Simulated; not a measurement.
ZnSnN2

```cif
data_structure
_symmetry_space_group_name_H-M 'P 1'
_symmetry_Int_Tables_number 1
_cell_length_a 3.1550
_cell_length_b 3.1550
_cell_length_c 9.1153
_cell_angle_alpha 90.000
_cell_angle_beta 90.000
_cell_angle_gamma 90.000
_cell_volume 90.73
loop_
_atom_site_label
_atom_site_type_symbol
_atom_site_fract_x
_atom_site_fract_y
_atom_site_fract_z
_atom_site_occupancy
Zn1 Zn 0.50000 0.00000 0.90148 1
N1 N 0.50000 0.00000 0.13382 1
Zn2 Zn 0.00000 0.50000 0.09852 1
N2 N 0.00000 0.50000 0.39715 1
Sn1 Sn 0.50000 0.00000 0.35910 1
N3 N 0.50000 0.00000 0.60285 1
Sn2 Sn 0.00000 0.50000 0.64090 1
N4 N 0.00000 0.50000 0.86618 1
```

Space group P4/nmm; started from the II-IV-N2 ordering on rocksalt lattice prototype, which need not be the ambient phase.

Computed with an electronic-structure code, DFT, r2SCAN, plane waves, PAW.

The density is the valence pseudo-density of a PAW calculation; it isn't the true density close to the nuclei.

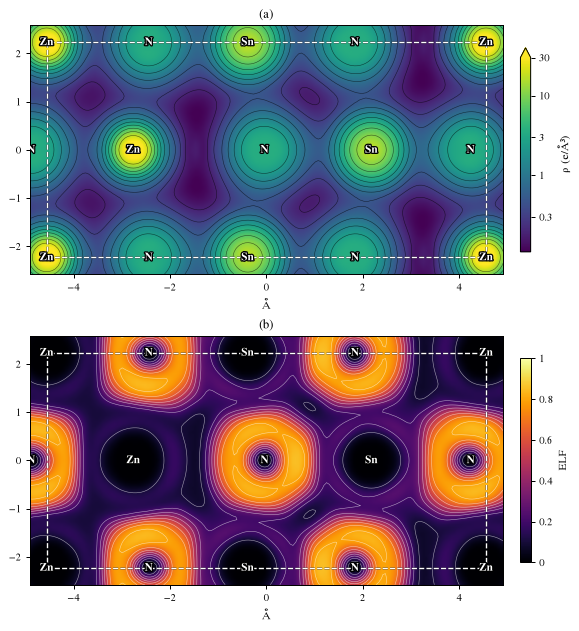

Figure 1. (a) valence pseudo-density; (b) ELF on the (11̄0) plane of the conventional cell.

Q: What do the fields say about this system?

A: The plane passes through Zn, N and Sn nuclei.
Sn–N (2.05 Å): the density is about 0.75 e/Å³ at the midpoint; the ELF peaks at about 0.80 in the valence shell of N, 0.6 Å from its nucleus, and is about 0.35 at the midpoint.
Zn–N (2.12 Å): ρ at the midpoint is about 0.43 e/Å³; the ELF peaks at about 0.80 in the valence shell of N, 0.7 Å from its nucleus, and is about 0.25 at the midpoint (no localised pair shows between them).
Sn–N (2.22 Å): ρ is about 0.56 e/Å³ halfway; the ELF peaks at about 0.85 in the valence shell of N, 0.7 Å from its nucleus, and is about 0.35 at the midpoint.
Zn–N (2.25 Å): ρ is about 0.37 e/Å³ halfway; the ELF peaks at about 0.85 in the valence shell of N, 0.6 Å from its nucleus, and is about 0.25 at the midpoint; no shared electron pair shows on this line.
Between the atoms the lowest density in this plane is 0.11 e/Å³.

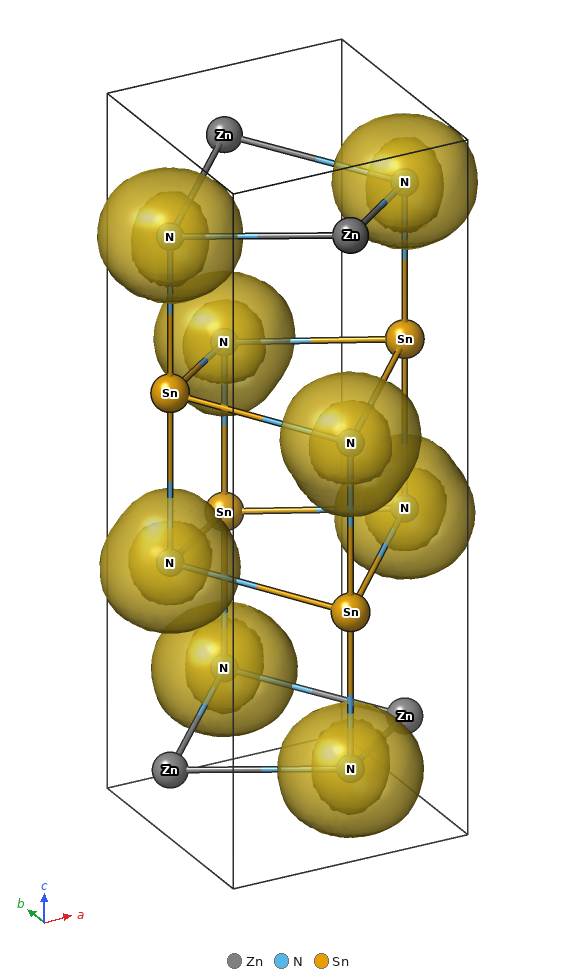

Figure 2. Isosurface of the ELF at 0.75 (yellow), seen at an oblique angle. Only the valence region is drawn (cores and ρ < 0.01 e/Å³ removed). Sticks mark near contacts.

Q: What do the ELF domains correspond to?

A: At this value the surface marks out four regions wrapped around N (the valence shell of each), counted in one cell of 8 atoms. Any copies at cell faces, edges or corners count once.

Cost: the r2SCAN relaxation behind this (8 atoms in its input) took 59 s of wall time on 2 threads of AMD EPYC 7R13 (Zen 3), with a peak memory of 0.89 GiB. Command: `dft run input.yaml --threads 2 --pin off --max-ram 20275MiB --backend cpu --events-out ev --progress --plain --runs-dir out`. The host was shared, so the time is rough. The program was a development build.
